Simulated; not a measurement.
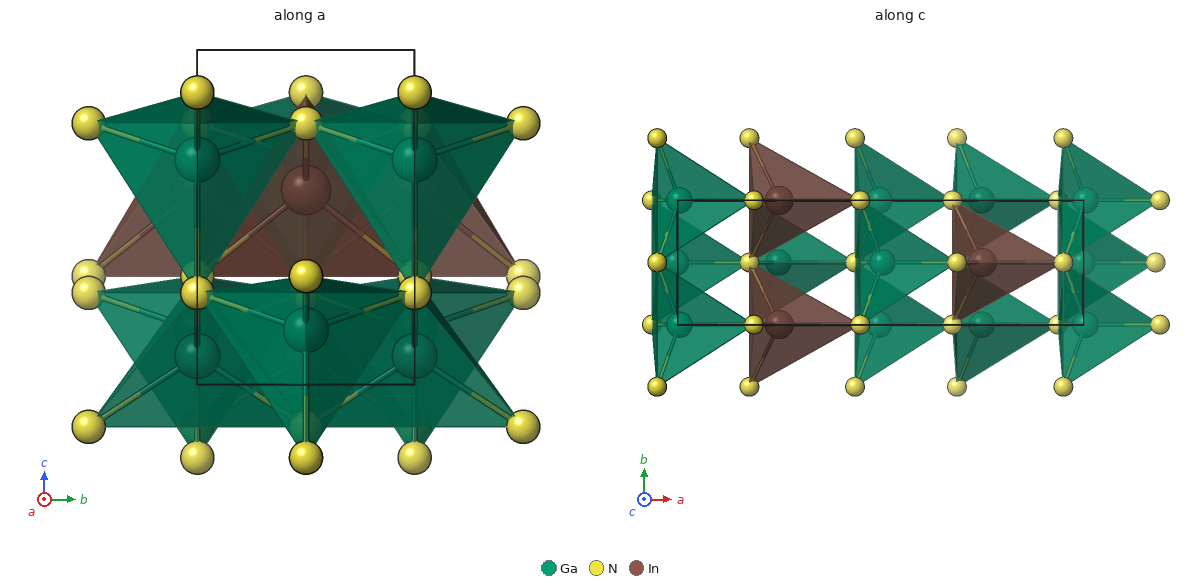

The structure above is drawn in polyhedral style and viewed along the a axis and along the c axis. The lines enclose the conventional unit cell; boundary atoms appear with their images. Some neighbours outside the box are added.

InGa3N4, space group Cm (No. 8), a = 12.06 Å, b = 3.27 Å, c = 5.68 Å, α = 90.00°, β = 117.80°, γ = 90.00°.

Level of theory: difference of finished runs, DFT, HSE06, plane waves, PAW. Settings were E_cut = 420 eV.

### What is the band gap, if any?

A semiconductor at this level, with a gap of 2.18 eV.

The initial geometry was a structure type filled with these elements by a generator (whether the compound takes this form wasn't checked). Earlier steps of the study, as a rule a relaxation of our own, may have changed the cell and positions, so they can lie some per cent off the listed ones. A calculation with the program used it as input.
